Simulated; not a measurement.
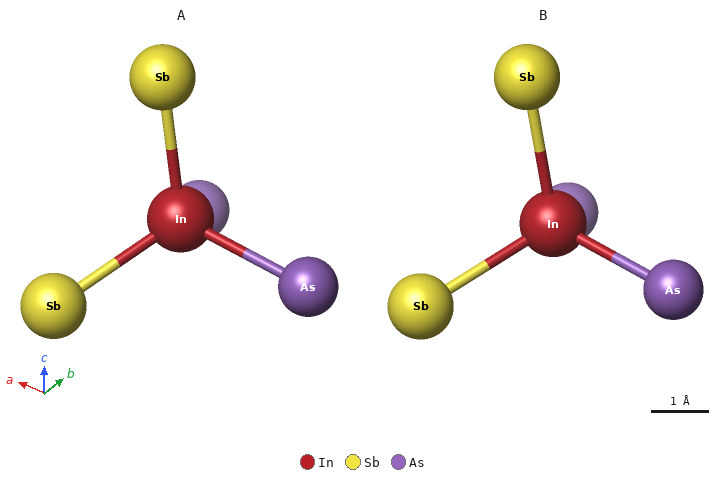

Two geometries of a crystal of In32Sb20As12 (a generated structure, set up in P1), drawn at one scale. One is the start of a relaxation, the other its converged end. The picture is a ball-and-stick view of the atoms within 4.2 Å of the atom that moves most (axes of the cell of the calculation), seen from a free direction.

Method: DFT, PBEsol, PAW, plane waves. Settings: plane-wave cutoff 420 eV; k-point mesh 1 × 1 × 1; mesh shifted by (0.25, 0.25, 0.25); no spin polarisation; cell relaxed at fixed shape; force threshold 0.03 eV/Å; at most 80 steps.

### Which geometry has the lower energy?

Structure B is the relaxed one. The atom that moves furthest is an In atom (0.22 Å along −a). Largest moves by element: In 0.22 Å, As 0.14 Å, Sb 0.13 Å. The cell stays as it was. Some distances before and after: As–In 2.809 → 2.668 Å, In–Sb 2.669 → 2.803 Å, As–In 2.788 → 2.672 Å, In–Sb 2.764 → 2.816 Å. Bond angles that change, for instance: Sb–In–Sb 110.4° → 105.0°, As–In–As 109.7° → 112.3°. The space group stays P1 (No. 1). The energy falls by 33.3 meV per atom in 4 geometry steps. The largest force component goes from 1.5 to 0.017 eV/Å. The pressure goes from 0.46 to 0.03 GPa.

The run behind this (64 atoms in its input) needed 6.9 s (wall time) on one NVIDIA GB200 GPU, with 8 threads of Arm Neoverse V2. Command: `dft run in.yaml --threads 8 --pin off --max-ram 118750MiB --runs-dir r --events-out ev --progress --plain --backend cuda --devices 0, --max-vram 170GiB`. The host was shared, and the program was a development build.
